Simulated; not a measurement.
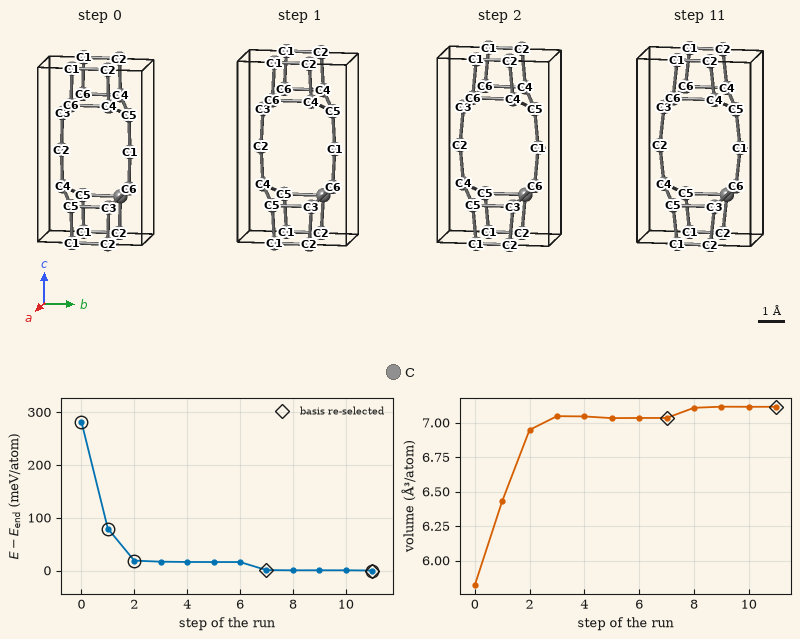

Frames of a relaxation of solid C (a generated structure, set up in Immm) (coarse preliminary run), marked on the history of the run. The picture is a ball-and-stick view of the conventional cell (2 times the calculation's cell), seen slightly off an axis. Lengths and directions refer to the drawn axes.

These are results of an electronic-structure code, DFT PBE, scalar-relativistic, plane waves, PAW, not measurements.

The input:
```yaml
crystal:
  lattice:
    - [-1.22032379, 2.06741568, 3.45996679]
    - [1.22032379, -2.06741568, 3.45996679]
    - [1.22032379, 2.06741568, -3.45996679]
  atoms:
    - { symbol: C, position: [0.32903363, 0.0, 0.32903363] }
    - { symbol: C, position: [0.67096637, 0.0, 0.67096637] }
    - { symbol: C, position: [0.89157211, 0.21019186, 0.68138025] }
    - { symbol: C, position: [0.47118839, 0.78980814, 0.68138025] }
    - { symbol: C, position: [0.52881161, 0.21019186, 0.31861975] }
    - { symbol: C, position: [0.10842789, 0.78980814, 0.31861975] }
basis:
  ecutwfc: 420
kpoints:
  mp_grid: { grid: [8, 8, 8] }
hamiltonian:
  xc: pbe
scf:
  occupations: { method: gaussian, width: 0.1 }
  lower_state_search: "off"
output:
  forces: true
  stress: true
  eigenvalues: true
relax:
  adjacent_minimum: "off"
  f_tol: 0.04
  max_steps: 70
  cell: { stress_tol: 0.4 }
```

Run as
```bash
dft run input.yaml --threads 1 --pin off --max-ram 2560MiB --backend cpu --events-out ev --progress --plain --runs-dir out
```

Q: Describe the path.

A: The largest moves relative to the cell, 0.11 Å, are those of C1 and C2. C2 goes along −b. The volume changes by +22.3 %, with a 2.441 → 2.599 Å (+6.5 %), b 4.135 → 4.505 Å (+9.0 %), c 6.920 → 7.291 Å (+5.4 %). Near-neighbour distances that change, for instance: C3–C5 1.500 → 1.645 Å, C3–C6 1.454 → 1.554 Å, C1–C2 1.414 → 1.318 Å, C1–C5 1.455 → 1.534 Å. Bond angles that change, for instance: C5–C1–C6 176.6° → 167.8°, C2–C1–C5 91.7° → 96.1°, C2–C4–C6 88.3° → 83.9°. The space group stays Immm (No. 71). After 9 accepted moves (11 points after the start) the energy has fallen by 282 meV per atom. Largest force component: 2.8 eV/Å at the start, 0.007 eV/Å at the end. The pressure goes from 67.19 to 0.01 GPa. The SCF was repeated twice at an unchanged geometry on a basis and grid sized afresh for the cell, which shifted the energy by 15.2 meV per atom at most. Energy changes below include the shifts from bases selected anew. From step 0 to 1: C atoms move most (0.05 Å), volume +10.5 %, energy −203 meV per atom. From step 1 to 2: C atoms move most (0.05 Å), volume +8.1 %, energy −60.8 meV per atom. From step 2 to 11: volume +2.4 %, energy −18.7 meV per atom.

| step | E − E(0), meV/atom | largest force component, eV/Å | pressure, GPa | volume, Å³/atom | note |
| --- | --- | --- | --- | --- | --- |
| 0 | 0.00 | 2.8464 | 67.19 | 5.819 |  |
| 1 | -202.67 | 2.1528 | 24.05 | 6.429 |  |
| 2 | -263.45 | 0.4777 | 2.65 | 6.948 |  |
| 3 | -265.43 | 0.2271 | -0.50 | 7.047 |  |
| 4 | -265.98 | 0.0839 | -0.52 | 7.045 |  |
| 5 | -266.10 | 0.0377 | 0.24 | 7.033 |  |
| 6 | -266.12 | 0.0140 | 0.02 | 7.034 |  |
| 7 | -281.37 | 0.0412 | 2.60 | 7.034 | same geometry, new basis |
| 8 | -281.74 | 0.0592 | 0.06 | 7.108 |  |
| 9 | -281.72 | 0.0501 | 0.05 | 7.116 |  |
| 10 | -281.72 | 0.0058 | 0.00 | 7.115 |  |
| 11 | -282.13 | 0.0070 | 0.01 | 7.115 | same geometry, new basis |

Cost: the PBE cell relaxation behind this (6 atoms in its input) took 1.9 min (wall time) on one thread of Intel Xeon at 2.5 GHz (Skylake/Cascade Lake), with a peak memory of 0.38 GiB. The host was shared, and the program was a development build.
